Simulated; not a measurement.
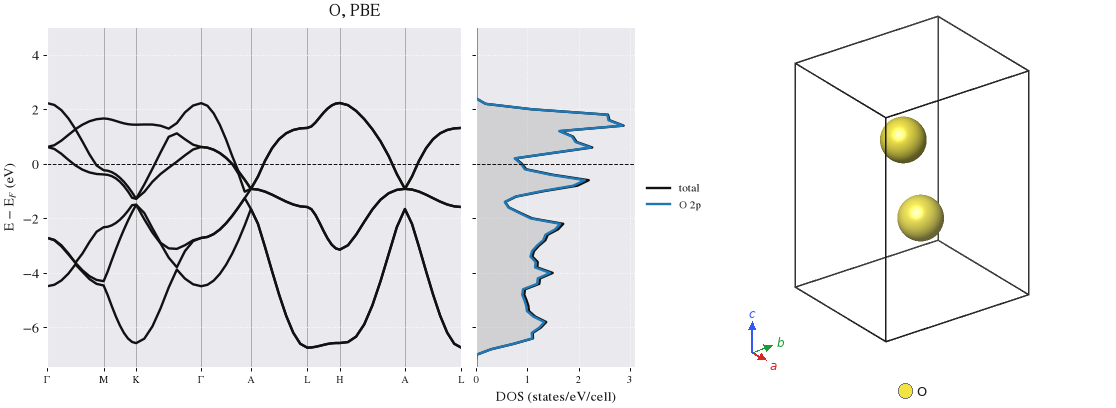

Write a caption that states what the plot shows.

Band structure and density of states of O, space group P6_3/mmc (No. 194), 2 atoms in the cell, beside the structure. Method: DFT, PBE, PAW with the program's default frozen-core files, scalar-relativistic, no spin polarisation, 15×15×8 k mesh, 420 eV cutoff, Fermi-Dirac smearing of 0.08 eV. Energies are counted from the Fermi level. The path runs straight from each named point to the next. The partial curves are projected on Löwdin-orthogonalised atomic shells.

A metal: 3 bands cross the Fermi level along this path. At L the nearest levels lie 1.58 eV below and 1.32 eV above the Fermi level. The density of states at the Fermi level is about 0.88 per eV and cell (mean within 0.25 eV), or 0.44 per atom. By projected weight, the states within 0.3 eV of the Fermi level are O 2p almost alone.

The run behind this (2 atoms in its input) took 8.1 s (wall time) on one thread (processor not recorded). The program was a development build.
